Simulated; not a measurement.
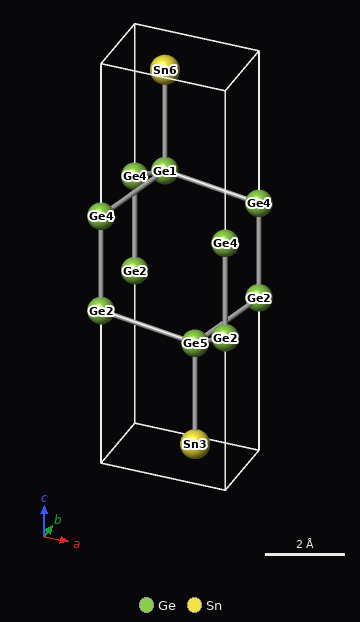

The input geometry (ball-and-stick view of the cell of the calculation, seen slightly off an axis; atoms are numbered from 1 in the order of the input). An atom can appear more than once, as a periodic image. Near neighbours in the periodic cell (some may lie outside the picture): Ge has 3 Ge at 2.55 Å and 1 Sn at 2.65 Å; Ge has 4 Ge at 2.48 to 2.55 Å; Sn has 1 Ge at 2.65 Å and 3 Sn at 2.74 Å.

Band-structure calculation, with input and output: SnGe2

- system: SnGe2 (P-3m1, 6 atoms in the cell)
- method: DFT, PBE, plane waves, PAW, no spin polarisation

The structure was built on a prototype by a generator. The geometry comes from this level: r2SCAN. Figures and captions count atoms from 1; the log counts them from 0 in places.

### What the program printed
```
scf.n_extra_bands = 5 over 42 filled bands (N_el = 84.0): the run solves 47 bands
Engine: dft, aarch64-unknown-linux-gnu
Pseudopotentials: kind: paw
Pseudopotential: Ge, paw, valence charge 14, recommended cutoff 420 eV (normal), Ge.paw
Pseudopotential: Sn, paw, valence charge 14, recommended cutoff 420 eV (normal), Sn.paw
Functional definition: PBE
  parameter kappa = 0.804
  parameter beta = 0.06672455060314922
  exchange = pbe_x(kappa = kappa, mu = beta*pi^2/3)
  correlation = pbe_c(beta = beta)
Crystal: 6 atoms, lattice volume = 161.986 Å³
Basis set: ecut = 420 eV, 3161 PW (Γ), exchange–correlation on 60×60×144 points (8 copies of the dense FFT grid, shifted against one another)
Bands: 47, of which v1, the nominal top of the filled ones, is band 42 counted from 1 (41 counted from 0)
Symmetry: 12 space group operations
Space group: P-3m1 (ITA 164), of the structure as read, at distance tolerance 5.5e-5 Å
k-points: 69 of 576
Non-local potential: Ge, projectors of the file, l = 0: 2, l = 1: 2, l = 2: 3, l = 3: 1
Non-local potential: Sn, projectors of the file, l = 0: 2, l = 1: 2, l = 2: 2, l = 3: 2
PAW form: soft (Blöchl's): semilocal exchange-correlation on the pseudo side does not see the compensation charge
PAW one-centre angular grid: Ge, 590 points (default); XC on 64 Gauss nodes
PAW one-centre angular grid: Sn, 590 points (default); XC on 64 Gauss nodes
Initial density: superposition of atomic densities (neutral atoms: chi_scale 0, normalization atom), corrected by the library's trained network
Initial wavefunctions: pseudopotential atomic-orbital guess
Functional: x = pbe(κ = 0.804, μ = 0.2195149727645171), c = pbe(β = 0.06672455060314922)
SCF iter   1: F=—  HF=-29227.773951 eV  |F-HF|=—  |Δ(HF+E_count)|=         —  Δρ=2.40e-3  dr2=9.21e-2  ethr=1.77e-3  ⟨swp⟩=6.7  Hψ=12873  notcnv=0
preconditioner: auto → LDOS  [metal: Δε(μ)=0.037 eV  Ē_g=20.346 eV  σ=0.020 eV  W_gap=0.40  n_scr=38 (ndim 8)  ℏωp=26.7 eV  f_vac=0.077  D(μ)=1.34/eV (n_scr^D=4)  β→1.0]
SCF iter   2: F=—  HF=-29227.763760 eV  |F-HF|=—  |Δ(HF+E_count)|=   1.02e-2  Δρ=1.64e-3  dr2=3.45e-2  ethr=1.10e-4  ⟨swp⟩=3.0  Hψ=4617  notcnv=0  defer=44
SCF iter   3: F=—  HF=-29227.759070 eV  |F-HF|=—  |Δ(HF+E_count)|=   4.69e-3  Δρ=4.75e-4  dr2=2.80e-3  ethr=4.11e-5  ⟨swp⟩=3.1  Hψ=4323  notcnv=0  defer=44
SCF iter   4: F=—  HF=-29227.758658 eV  |F-HF|=—  |Δ(HF+E_count)|=   4.12e-4  Δρ=9.43e-5  dr2=4.98e-5  ethr=3.33e-6  ⟨swp⟩=2.0  Hψ=3988  notcnv=0  defer=44
SCF iter   5: F=—  HF=-29227.758566 eV  |F-HF|=—  |Δ(HF+E_count)|=   9.15e-5  Δρ=2.54e-5  dr2=1.26e-6  ethr=5.92e-8  ⟨swp⟩=2.1  Hψ=3958  notcnv=0  defer=44
SCF iter   6: F=—  HF=-29227.758567 eV  |F-HF|=—  |Δ(HF+E_count)|=   9.74e-7  Δρ=9.71e-6  dr2=1.62e-7  ethr=1.19e-10  ⟨swp⟩=14.1  Hψ=26494  notcnv=0
SCF iter   7: F=-29227.758567 eV  HF=-29227.758567 eV  |F-HF|=1.23e-8  |Δ(HF+E_count)|=   3.47e-8  Δρ=2.96e-6  dr2=3.53e-8  ethr=1.19e-10  ⟨swp⟩=9.2  Hψ=23693  notcnv=0
SCF 1 converged in 7 iterations: F = -29227.758567 eV  dr2 = 3.53e-8
  greatest PAW one-centre occupation: 0.998 electrons in one spin orbital (limit 2), on the Ge atom at site 4 (counted from 0), in its partial waves of l = 2
NSCF: frozen V_eff on 93 k-points
SCF converged after 7 iterations
Free energy (F): -29227.758567 eV
Harris-Foulkes:  -29227.758567 eV  (|F-HF|=1.23e-8)
Internal energy: -29227.756530 eV  (E = F + TS)
E sigma→0 (E₀):  -29227.757549 eV
Entropy (-TS):   -0.002037 eV (-0.340 meV/atom)
Fermi energy:    8.133228 eV
--- Per-component energies (eV) ---
  E_band       = -869.206307
  E_kinetic    = 818.602261
  E_local      = -12502.476323  (includes V_loc(G=0)·N_el)
  E_nonlocal   = 1606.894183
  E_hartree    = 5809.294198
  E_xc         = -1065.438357
  E_vxc        = -448.167318  (∫ρ·V_xc dr)
  E_paw        = -16352.707227  (= ΣΔE_a)
  E_vpaw       = -1962.645600  (= ΣTr[D̂ρ^β])
  E_aug_tail   = 0.001098  (compensation charges beyond the density's cutoff)
  E_ewald      = -7541.926361
  E_smearing   = -0.002037  (= −TS)
  E_closure    = -0.000000  (closes the sum)
  Σ components = -29227.758567   (vs F -29227.758567, Δ=0.00e0)
--- Forces (eV/Å), atoms counted from 1 ---
  atom   1  Ge     0.00000000     0.00000000    -0.01152806
  atom   2  Ge     0.00000000     0.00000000    -0.03315566
  atom   3  Sn     0.00000000     0.00000000     0.06295280
  atom   4  Ge    -0.00000000    -0.00000000     0.03315566
  atom   5  Ge     0.00000000    -0.00000000     0.01152806
  atom   6  Sn     0.00000000    -0.00000000    -0.06295280
  max |Σ_I F_I| component: 1.39e-17 eV/Å
--- Stress (GPa, compression-positive) ---
        2.048553       0.000000       0.000000
        0.000000       2.048553       0.000000
        0.000000      -0.000000       2.418840
  P = ⅓ Tr σ = 2.1720 GPa (21.720 kbar)
--- Band table (eV; the first three rows and the last of 69) ---
  k-point 0: bands = ["-16.8694", "-16.8694", "-16.8669", "-16.8643", "-16.8643", "-16.8287", "-16.8287", "-16.8100", "-16.8100", "-16.8004", "-16.7903", "-16.7117", "-16.7117", "-16.6959", "-16.6959", "-16.6853", "-16.6853", "-16.6537", "-16.6537", "-16.6460", "-13.6084", "-13.6084", "-13.4283", "-13.4283", "-13.3793", "-13.2214", "-13.1073", "-13.1073", "-13.0017", "-13.0017", "-3.9802", "-2.8946", "-2.2019", "2.0239", "2.4545", "6.4939", "6.4939", "6.7567", "7.0683", "7.0683", "7.2368", "8.0063", "8.6505", "8.6505", "9.5037", "10.3332", "10.3332"]
  k-point 1: bands = ["-16.8694", "-16.8694", "-16.8669", "-16.8643", "-16.8643", "-16.8287", "-16.8287", "-16.8100", "-16.8100", "-16.8003", "-16.7903", "-16.7117", "-16.7117", "-16.6959", "-16.6959", "-16.6853", "-16.6853", "-16.6537", "-16.6537", "-16.6460", "-13.6084", "-13.6084", "-13.4283", "-13.4283", "-13.3793", "-13.2214", "-13.1073", "-13.1073", "-13.0017", "-13.0017", "-3.9458", "-3.0743", "-1.9670", "1.2870", "3.4536", "6.0442", "6.4756", "6.4756", "7.1189", "7.1189", "7.3761", "7.8639", "8.5472", "8.5472", "10.0775", "10.5365", "10.5365"]
  k-point 2: bands = ["-16.8694", "-16.8694", "-16.8669", "-16.8643", "-16.8643", "-16.8287", "-16.8287", "-16.8099", "-16.8099", "-16.8003", "-16.7904", "-16.7117", "-16.7117", "-16.6959", "-16.6959", "-16.6853", "-16.6853", "-16.6537", "-16.6537", "-16.6460", "-13.6084", "-13.6084", "-13.4283", "-13.4283", "-13.3793", "-13.2214", "-13.1073", "-13.1073", "-13.0017", "-13.0017", "-3.9039", "-3.2148", "-1.7642", "0.9014", "4.6578", "4.8777", "6.4593", "6.4593", "7.1711", "7.1711", "7.4314", "7.7958", "8.4498", "8.4498", "10.4410", "10.8492", "10.8492"]
  k-point 68: bands = ["-16.9058", "-16.9058", "-16.8998", "-16.8545", "-16.8545", "-16.8187", "-16.7864", "-16.7864", "-16.7723", "-16.7718", "-16.7595", "-16.7595", "-16.7424", "-16.7341", "-16.7341", "-16.6813", "-16.6813", "-16.6326", "-16.6326", "-16.6111", "-13.6059", "-13.4255", "-13.4255", "-13.3151", "-13.2935", "-13.2935", "-13.2219", "-13.1539", "-13.1539", "-12.9925", "-1.7119", "-1.0817", "-1.0817", "0.3113", "1.1192", "1.1192", "4.1339", "4.1339", "4.7825", "5.3638", "5.4670", "5.4670", "10.4866", "10.4866", "10.8373", "10.9552", "11.4273"]
```

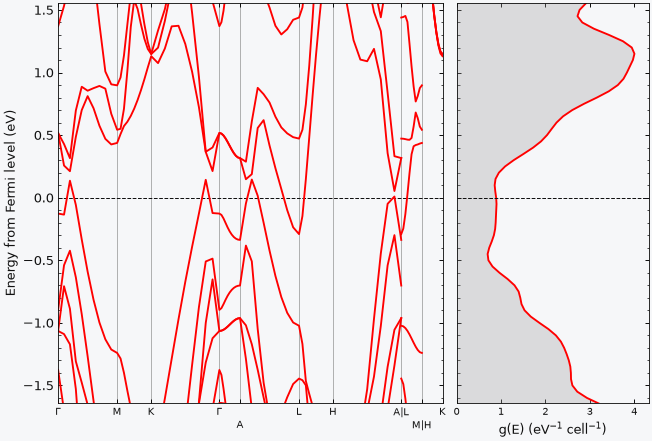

Band structure along Γ–M–K–Γ–A–L–H–A|L–M|H–K and density of states (the curve is built from the levels of the k mesh with Gaussians 0.3 eV wide, which also blur the band edges), with energies from the Fermi level. Bands cross the Fermi level: a metal at this level of theory.

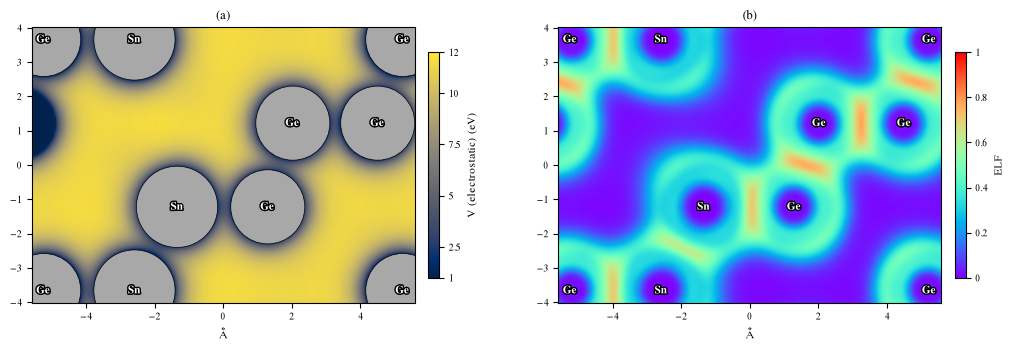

(a) electrostatic potential energy of an electron; (b) ELF on the (110) plane of the conventional cell. Grey discs, where drawn, cover atomic cores. The section cuts through Ge and Sn sites. Sn–Ge (2.65 Å): the ELF peaks at about 0.70 between the atoms. Sn–Sn (2.74 Å): the ELF peaks at about 0.60 between the atoms. Ge–Ge (2.55 Å): the ELF peaks at about 0.75 between the atoms (a covalent bond). Outside the cores the potential energy rises away from the atoms and is highest about 2.5 Å from the nearest atoms; outside the discs it spans about 10 eV, and its zero is arbitrary. The plotted fields are those of the smooth pseudo-waves, so they aren't physical inside the PAW spheres.

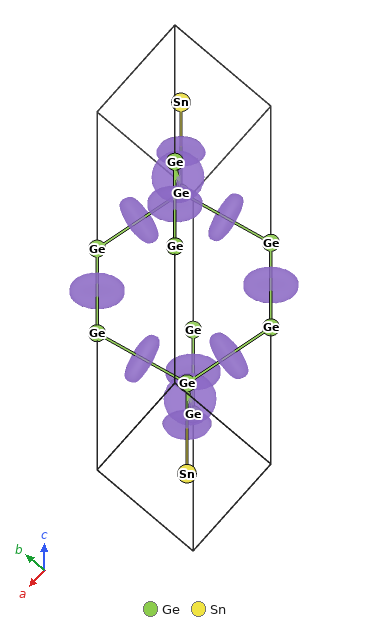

Isosurface of the electron localisation function at 0.65 (purple), seen at an oblique angle. Only the valence region is drawn (cores and ρ < 0.01 e/Å³ removed). Sticks mark near contacts. The outline is the cell set on symmetry axes. Values along some short contacts: Sn–Ge (2.65 Å): the ELF peaks at about 0.70 between the atoms.

This output came from the following input.

### The input
```yaml
crystal:
  lattice:
    - [4.2267946078, 0.0, 0.0]
    - [-2.1133973039, 3.6605115069, 0.0]
    - [0.0, 0.0, 10.4694346866]
  atoms:
    - { symbol: Ge, position: [0.3333333333, 0.6666666667, 0.6880136213] }
    - { symbol: Ge, position: [0.0, 0.0, 0.3817931888] }
    - { symbol: Sn, position: [0.6666666667, 0.3333333333, 0.0593106549] }
    - { symbol: Ge, position: [0.0, 0.0, 0.6182068112] }
    - { symbol: Ge, position: [0.6666666667, 0.3333333333, 0.3119863787] }
    - { symbol: Sn, position: [0.3333333333, 0.6666666667, 0.9406893451] }
kpoints:
  mp_grid: { grid: [12, 12, 4] }
  band_path:
    path:
      - [[0.0, 0.0, 0.0], [0.5, 1.520643523112e-18, 2.006604216509e-33], [0.3333333333333, 0.3333333333333, 1.989377066362e-33], [0.0, 0.0, 0.0], [-1.714915527656e-50, -1.079254314473e-50, 0.5], [0.5, 1.520643523112e-18, 0.5], [0.3333333333333, 0.3333333333333, 0.5], [-1.714915527656e-50, -1.079254314473e-50, 0.5]]
      - [[0.5, 1.520643523112e-18, 0.5], [0.5, 1.520643523112e-18, 2.006604216509e-33]]
      - [[0.3333333333333, 0.3333333333333, 0.5], [0.3333333333333, 0.3333333333333, 1.989377066362e-33]]
    npoints: 10
hamiltonian:
  xc: pbe
scf:
  occupations: { method: fermi_dirac, width: 0.02 }
  n_extra_bands: 5
output:
  forces: true
  stress: true
  eigenvalues: true
  write_density: true
  write_potential: true
  elf: true
  volumetric_format: npy
```

Command:
```bash
dft run input.yaml --threads 4 --pin off --max-ram 6451MiB --backend cpu --events-out ev --progress --plain --runs-dir out
```

### Results in brief

- outcome: converged
- space group (tolerance 0.01 Å): P-3m1 (164)
- electrons treated: 84
- free energy: −29227.7586 eV
- Fermi energy: 8.133 eV
- band gap: none (metallic)
- pressure: 2.17 GPa
- largest force (length of the vector): 0.063 eV/Å
- hardware: 4 threads of Arm Neoverse V1, 24 GiB of memory available, shared host
- wall time: 17 s (CPU time 68 s)
- peak memory: 0.85 GiB
